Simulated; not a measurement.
# Run report: AlIn3As4, phonon calculation

AlIn3As4 (P-43m, 8 atoms in the cell), computed with DFT PBE, scalar-relativistic, plane waves, PAW, no spin polarisation.

The structure was made by a generator, so it may or may not be a known phase. Figures and captions count atoms from 1; the log counts them from 0 in places.

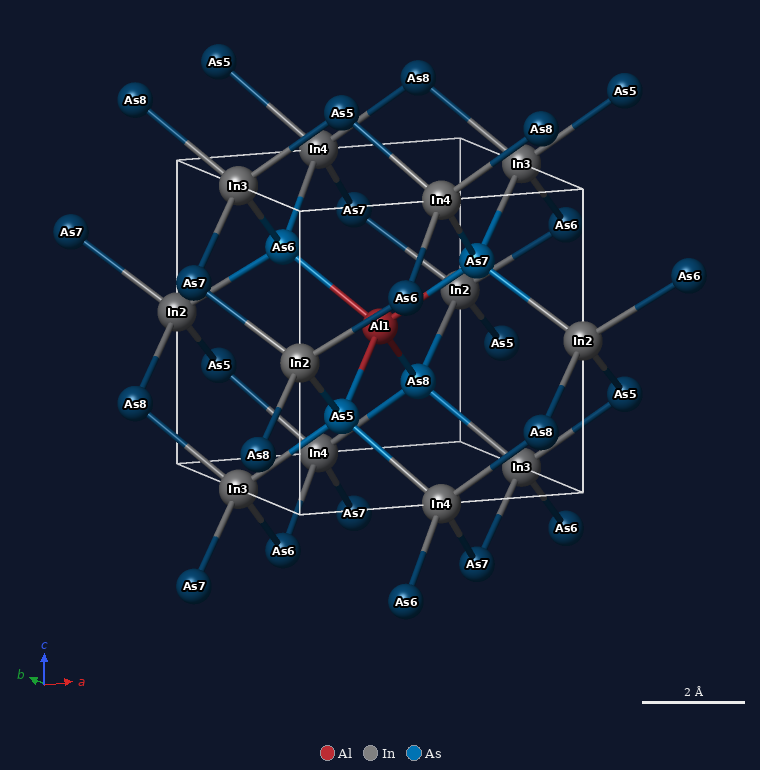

The structure as given in the input (ball-and-stick view of the cell of the calculation, seen slightly off an axis; neighbours outside the cell are drawn fainter; atoms are numbered from 1 in the order of the input). An atom can appear more than once, as a periodic image.

### Summary

- outcome: converged
- space group (tolerance 0.01 Å): P-43m (215)
- electrons treated: 102
- free energy: −36757.9405 eV
- Fermi energy: 7.247 eV
- gap on the k-point mesh: 0.02 eV by band count, under the smearing
- hardware: 4 threads of Arm Neoverse V1, 24 GiB of memory available, shared host
- wall time: 6.1 min (CPU time 24 min)
- peak memory: 5 GiB

### Remarks

Results are sensitive to the k-point mesh.

### Input
```yaml
crystal:
  lattice:
    - [6.0664218934, 0.0, 0.0]
    - [0.0, 6.0664218934, 0.0]
    - [0.0, 0.0, 6.0664218934]
  atoms:
    - { symbol: Al, position: [0.5, 0.5, 0.5] }
    - { symbol: In, position: [0.0, 0.0, 0.5] }
    - { symbol: In, position: [0.0, 0.5, 0.0] }
    - { symbol: In, position: [0.5, 0.0, 0.0] }
    - { symbol: As, position: [0.2611017243, 0.2611017243, 0.2611017243] }
    - { symbol: As, position: [0.2611017243, 0.7388982757, 0.7388982757] }
    - { symbol: As, position: [0.7388982757, 0.2611017243, 0.7388982757] }
    - { symbol: As, position: [0.7388982757, 0.7388982757, 0.2611017243] }
basis:
  ecutwfc: 420
kpoints:
  mp_grid: { grid: [6, 6, 6] }
hamiltonian:
  xc: pbe
scf:
  occupations: { method: fermi_dirac, width: 0.15 }
output:
  eigenvalues: true
phonons:
  method: dfpt
  eigenvectors: true
```

Launch command:
```bash
dft run input.yaml --threads 4 --pin off --max-ram 8192MiB --backend cpu --events-out ev --progress --plain --runs-dir out
```

### The program's output
```
band count auto-derived: 64 (N_el = 102.0; filled up to band 51; 62 by the electrons, moments and atoms)
Engine: dft, aarch64-unknown-linux-gnu
Pseudopotentials: kind: paw
Pseudopotential: Al, paw, valence charge 3, recommended cutoff 420 eV (normal), Al.paw
Pseudopotential: In, paw, valence charge 13, recommended cutoff 420 eV (normal), In.paw
Pseudopotential: As, paw, valence charge 15, recommended cutoff 420 eV (normal), As.paw
Functional definition: PBE
  parameter kappa = 0.804
  parameter beta = 0.06672455060314922
  exchange = pbe_x(kappa = kappa, mu = beta*pi^2/3)
  correlation = pbe_c(beta = beta)
Crystal: 8 atoms, lattice volume = 223.253 Å³
Basis set: ecut = 420 eV, 4385 PW (Γ), exchange–correlation on 90×90×90 points (8 copies of the dense FFT grid, shifted against one another)
Bands: 64, of which v1, the nominal top of the filled ones, is band 51 counted from 1 (50 counted from 0)
Symmetry: 24 space group operations
k-points: 112 of 216 (irreducible under 1 space group operation, time reversal used)
Non-local potential: Al, projectors of the file, l = 0: 2, l = 1: 2, l = 2: 1
Non-local potential: In, projectors of the file, l = 0: 2, l = 1: 2, l = 2: 2, l = 3: 2
Non-local potential: As, projectors of the file, l = 0: 2, l = 1: 2, l = 2: 3, l = 3: 1
PAW form: soft (Blöchl's): semilocal exchange-correlation on the pseudo side does not see the compensation charge
PAW one-centre angular grid: Al, 110 points (default); XC on 64 Gauss nodes
PAW one-centre angular grid: In, 590 points (default); XC on 64 Gauss nodes
PAW one-centre angular grid: As, 590 points (default); XC on 64 Gauss nodes
Initial density: superposition of atomic densities (neutral atoms: chi_scale 0, normalization atom), corrected by the library's trained network
Initial wavefunctions: pseudopotential atomic-orbital guess
Functional: x = pbe(κ = 0.804, μ = 0.2195149727645171), c = pbe(β = 0.06672455060314922)
SCF iter   1: F=—  HF=-36757.950371 eV  |F-HF|=—  |Δ(HF+E_count)|=         —  Δρ=2.22e-3  dr2=2.36e-2  ethr=1.77e-3  ⟨swp⟩=7.9  Hψ=28925  notcnv=0
preconditioner: auto → Resta (q_TF=auto, 2.394 Å⁻¹)  ε∞=3.2  [insulator: Δε(μ)=0.986 eV  Ē_g=13.343 eV  σ=0.150 eV  W_gap=0.93  n_scr=56 (ndim 8)  ℏωp=19.6 eV  f_vac=0.090  D(μ)=0.09/eV (n_scr^D=0)  ε∞_Penn≈3.2]
SCF iter   2: F=—  HF=-36757.941003 eV  |F-HF|=—  |Δ(HF+E_count)|=   9.37e-3  Δρ=1.10e-3  dr2=4.64e-3  ethr=2.31e-5  ⟨swp⟩=2.0  Hψ=11736  notcnv=0
SCF iter   3: F=—  HF=-36757.940332 eV  |F-HF|=—  |Δ(HF+E_count)|=   6.70e-4  Δρ=3.84e-4  dr2=6.14e-4  ethr=4.54e-6  ⟨swp⟩=2.0  Hψ=10537  notcnv=0
SCF iter   4: F=—  HF=-36757.940434 eV  |F-HF|=—  |Δ(HF+E_count)|=   1.02e-4  Δρ=1.66e-4  dr2=9.60e-5  ethr=6.02e-7  ⟨swp⟩=2.4  Hψ=10280  notcnv=0
SCF iter   5: F=—  HF=-36757.940522 eV  |F-HF|=—  |Δ(HF+E_count)|=   8.75e-5  Δρ=4.96e-5  dr2=8.19e-6  ethr=9.41e-8  ⟨swp⟩=2.0  Hψ=12814  notcnv=0
SCF iter   6: F=—  HF=-36757.940484 eV  |F-HF|=—  |Δ(HF+E_count)|=   3.76e-5  Δρ=2.42e-5  dr2=1.16e-6  ethr=8.03e-9  ⟨swp⟩=2.0  Hψ=12823  notcnv=0
SCF iter   7: F=—  HF=-36757.940486 eV  |F-HF|=—  |Δ(HF+E_count)|=   1.78e-6  Δρ=4.41e-6  dr2=4.00e-8  ethr=1.14e-9  ⟨swp⟩=2.0  Hψ=12857  notcnv=0
SCF iter   8: F=—  HF=-36757.940486 eV  |F-HF|=—  |Δ(HF+E_count)|=   1.11e-7  Δρ=1.55e-6  dr2=6.57e-9  ethr=3.92e-11  ⟨swp⟩=3.0  Hψ=13112  notcnv=0
SCF iter   9: F=—  HF=-36757.940486 eV  |F-HF|=—  |Δ(HF+E_count)|=   5.72e-9  Δρ=2.72e-7  dr2=1.40e-10  ethr=6.44e-12  ⟨swp⟩=3.0  Hψ=12857  notcnv=0
SCF iter  10: F=-36757.940486 eV  HF=-36757.940486 eV  |F-HF|=2.18e-11  |Δ(HF+E_count)|=  4.00e-10  Δρ=4.32e-8  dr2=4.93e-12  ethr=1.00e-12  ⟨swp⟩=8.9  Hψ=35380  notcnv=0
SCF 1 converged in 10 iterations: F = -36757.940486 eV  dr2 = 4.93e-12
  greatest PAW one-centre occupation: 0.999 electrons in one spin orbital (limit 2), on the As atom at site 5 (counted from 0), in its partial waves of l = 2
```

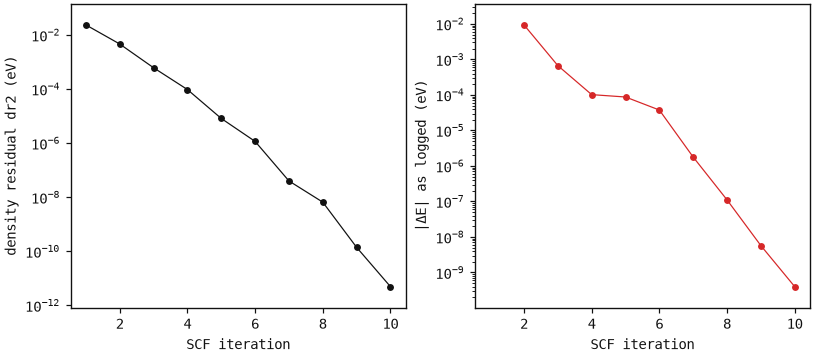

Convergence of the self-consistent field: density residual dr2 and size of the energy change against the SCF iteration. The residual falls at every step.

```
DFPT response loops at Γ: preconditioner auto → Kerker (q_TF=auto, 2.394 Å⁻¹) (partly filled bands, converged f_vac=0.077); β = 1.00, the filter's whole step (`scf.mixing.beta` (0.50) is not read by the response loops under this deck's `scf.mixing.preconditioner`; to damp them name `kerker` or `kerker_dos`, under which they read `scf.mixing.beta`, and type it under 1.00, their step now; both keys bind the ground state too); Broyden in place of MSR1
SCF converged after 10 iterations
Free energy (F): -36757.940486 eV
Harris-Foulkes:  -36757.940486 eV  (|F-HF|=2.18e-11)
Internal energy: -36757.929300 eV  (E = F + TS)
E sigma→0 (E₀):  -36757.934893 eV
Entropy (-TS):   -0.011186 eV (-1.398 meV/atom)
Fermi energy:    7.246546 eV
--- Per-component energies (eV) ---
  E_band       = -1266.811632
  E_kinetic    = 1161.670226
  E_local      = -12328.664657  (includes V_loc(G=0)·N_el)
  E_nonlocal   = -1570.226229
  E_hartree    = 6050.217653
  E_xc         = -1000.179317
  E_vxc        = -640.900900  (∫ρ·V_xc dr)
  E_paw        = -20274.975124  (= ΣΔE_a)
  E_vpaw       = 10.874371  (= ΣTr[D̂ρ^β])
  E_aug_tail   = 0.000109  (compensation charges beyond the density's cutoff)
  E_ewald      = -8795.771961
  E_smearing   = -0.011186  (= −TS)
  E_closure    = 0.000000  (closes the sum)
  Σ components = -36757.940486   (vs F -36757.940486, Δ=0.00e0)
--- Band table (eV; the first three rows and the last of 112) ---
  k-point 0: bands = ["-27.9646", "-27.9646", "-27.9641", "-27.9641", "-27.9641", "-27.9637", "-27.9637", "-27.9637", "-27.9513", "-27.9504", "-27.9504", "-27.9504", "-27.9494", "-27.9494", "-27.9494", "-27.9494", "-27.9494", "-27.9489", "-27.9489", "-27.9489", "-7.4774", "-7.4774", "-7.4774", "-7.3418", "-7.3418", "-7.3418", "-7.3095", "-7.2983", "-7.2983", "-7.2983", "-7.2739", "-7.2739", "-7.2652", "-7.2652", "-7.2315", "-4.6884", "-2.9146", "-2.9146", "-2.9146", "1.2953", "1.3440", "1.3440", "4.6039", "4.6039", "4.6039", "4.8179", "4.8179", "4.8179", "6.7847", "6.7847", "6.7847", "6.8087", "8.5176", "8.5176", "8.5176", "8.6101", "8.6101", "9.5676", "10.8218", "10.8218", "10.8218", "14.4346", "15.7322", "15.7322"]
  k-point 1: bands = ["-27.9645", "-27.9645", "-27.9642", "-27.9641", "-27.9641", "-27.9637", "-27.9637", "-27.9637", "-27.9513", "-27.9504", "-27.9504", "-27.9504", "-27.9494", "-27.9494", "-27.9494", "-27.9494", "-27.9494", "-27.9489", "-27.9489", "-27.9489", "-7.4736", "-7.4736", "-7.4722", "-7.3497", "-7.3413", "-7.3413", "-7.3068", "-7.3040", "-7.3040", "-7.2988", "-7.2741", "-7.2716", "-7.2666", "-7.2645", "-7.2337", "-4.6023", "-3.0952", "-2.9055", "-2.9055", "1.3411", "1.3871", "1.6079", "4.4529", "4.5141", "4.5141", "4.5912", "4.8491", "4.8491", "5.6029", "6.5913", "6.5913", "7.9767", "8.5783", "8.8535", "8.8977", "8.8977", "9.0644", "9.8835", "10.4927", "11.1729", "11.1729", "14.7749", "14.7954", "14.7954"]
  k-point 2: bands = ["-27.9645", "-27.9643", "-27.9642", "-27.9641", "-27.9641", "-27.9639", "-27.9638", "-27.9638", "-27.9512", "-27.9506", "-27.9504", "-27.9504", "-27.9494", "-27.9494", "-27.9494", "-27.9494", "-27.9493", "-27.9490", "-27.9489", "-27.9489", "-7.4655", "-7.4655", "-7.4598", "-7.3675", "-7.3387", "-7.3387", "-7.3175", "-7.3175", "-7.3000", "-7.2996", "-7.2770", "-7.2686", "-7.2683", "-7.2608", "-7.2393", "-4.3535", "-3.5107", "-2.8872", "-2.8872", "1.4073", "1.4830", "2.3101", "4.1273", "4.1980", "4.2793", "4.2793", "4.5181", "5.0989", "5.0989", "6.1186", "6.1186", "8.7244", "9.0191", "9.3899", "9.8699", "9.9220", "9.9220", "10.1187", "10.7256", "12.0216", "12.0216", "13.1294", "13.1294", "13.6940"]
  k-point 111: bands = ["-27.9641", "-27.9641", "-27.9641", "-27.9641", "-27.9641", "-27.9641", "-27.9639", "-27.9639", "-27.9510", "-27.9505", "-27.9505", "-27.9505", "-27.9494", "-27.9494", "-27.9493", "-27.9493", "-27.9493", "-27.9490", "-27.9490", "-27.9490", "-7.4803", "-7.4250", "-7.4250", "-7.4250", "-7.3413", "-7.3413", "-7.3413", "-7.3282", "-7.3282", "-7.2789", "-7.2789", "-7.2789", "-7.2461", "-7.2461", "-7.2461", "-3.4176", "-3.4176", "-3.4176", "-3.3266", "1.3410", "1.3410", "1.3410", "1.5784", "5.6631", "5.6631", "5.6631", "6.0911", "6.0911", "6.0911", "6.1568", "6.1568", "7.8036", "7.8036", "7.8036", "8.1632", "11.1262", "11.1262", "11.4143", "11.4143", "11.4143", "11.7991", "11.7991", "11.7991", "13.7097"]
--- Phonons (Γ-DFPT): 4 representative perturbations + reference, on 112 of 216 k-points (Σ response iterations 15) ---
  k mesh reduced under 1 symmetry operation, with k and −k counted as one. Each operation leaves every solved perturbation unchanged. A smaller set is not used because it would not reduce the number of displacements times k-points to solve
  ASR residual: 2.674e-5 → 0.000e0 eV/Å²; symmetrization residual: 8.450e-6 eV/Å²
  ASR residual per site (eV/Å²): 2.67e-5 8.64e-6 8.64e-6 8.64e-6 1.80e-5 1.80e-5 1.80e-5 1.80e-5
  Γ frequencies (cm⁻¹): 0.00 0.00 0.00 50.02 50.02 50.02 68.82 68.82 68.82 180.14 180.14 180.14 187.89 187.89 190.72 199.98 199.98 199.98 204.78 204.78 204.78 311.33 311.33 311.33
  non-analytic LO–TO correction: not included (Born effective charges unavailable; polar crystals: no LO–TO splitting at Γ)
```

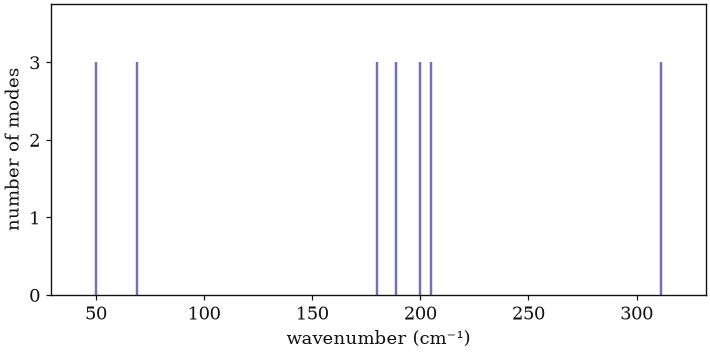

Optical phonons at the zone centre (no LO–TO term); neighbouring modes closer than 3 cm⁻¹ are counted in one stick. 21 modes from 50 to 311 cm⁻¹, none imaginary.

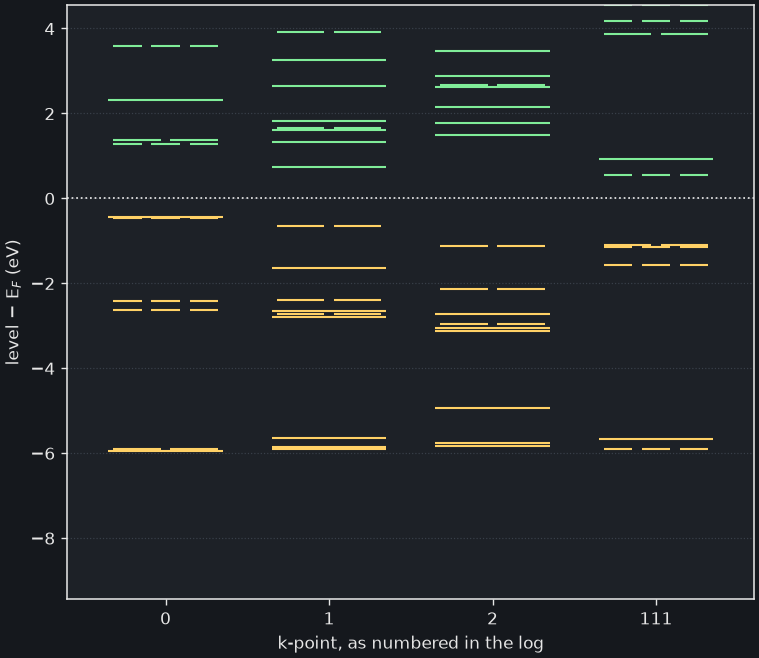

Kohn–Sham levels near the Fermi level (dotted) at the few k-points that the log prints; levels within 0.02 eV of each other stand side by side. The system is metallic on the full mesh.
